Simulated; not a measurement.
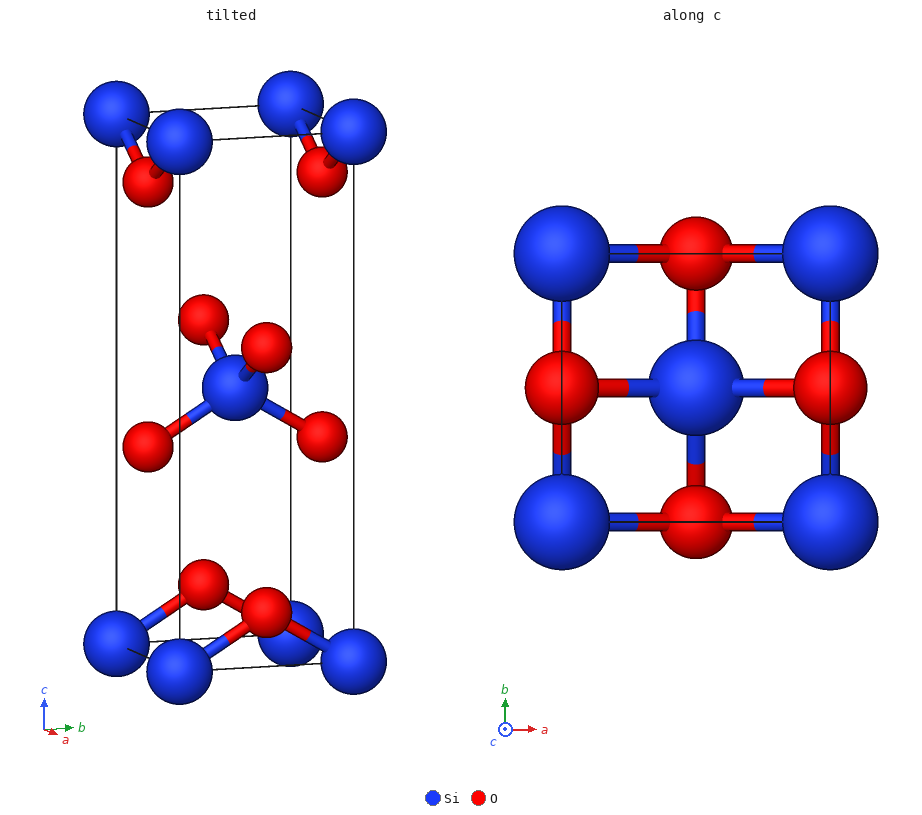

Crystal structure, ball-and-stick style, seen slightly off an axis and along the c axis. Thin lines show the conventional unit cell, with boundary atoms drawn in all their periodic places.

SiO2, space group P4_2/nmc (No. 137), a = 2.825 Å, b = 2.825 Å, c = 8.189 Å, α = 90.00°, β = 90.00°, γ = 90.00°. The initial geometry was a structure type filled with these elements by a generator (whether the compound takes this form wasn't checked). Earlier steps of the study may have refined or changed the cell and positions. A calculation with the program used it as input.

This one geometry was computed with an electronic-structure code (DFT, plane waves, PAW) at four levels of theory: PBE, r2SCAN, PBE0 and HSE06. It was relaxed beforehand with r2SCAN.

Which level gives the highest pressure at this volume, and what does that say about its equilibrium volume?

Answer. Highest: PBE (6.5 GPa), which points to the largest equilibrium volume. Lowest, with the smallest volume: r2SCAN (0.0 GPa), PBE0 (-0.1 GPa) and HSE06 (0.0 GPa). Levels within 0.5 GPa of each other can't be told apart.

How does the band gap change with the level of theory?

Answer. PBE: a gap of 5.18 eV, indirect; r2SCAN: a gap of 5.93 eV, indirect; HSE06: a gap of 7.09 eV, indirect; PBE0: a gap of 7.86 eV, indirect.

Collect the results in a table.

Answer.
| level | cutoff (eV) | k-mesh of the run's cell | gap (eV) | pressure (GPa) |
| --- | --- | --- | --- | --- |
| PBE | 420 | 10×10×4 | 5.18 | 6.5 |
| r2SCAN | 500 | 10×10×4 | 5.93 | 0.0 |
| PBE0 | 420 | 6×6×2 | 7.86 | -0.1 |
| HSE06 | 420 | 6×6×2 | 7.09 | 0.0 |

Gaps are taken on the k-mesh, the band path or extra points of each run.

Wall-clock times with 6 atoms in the input: PBE band structure, 2.7 s on 2 threads; r2SCAN single point, 4.9 s on 2 threads; HSE06 single point, 75 s on one NVIDIA H100 GPU, with 2 threads; PBE0 single point, 1.8 min on one NVIDIA H100 GPU, with 2 threads. They ran on 2 threads of AMD EPYC 7R13 (Zen 3), plus one NVIDIA H100 GPU for 2 of the runs. The times give a sense of scale, and aren't a controlled comparison. The hosts were shared, and the program was a development build.
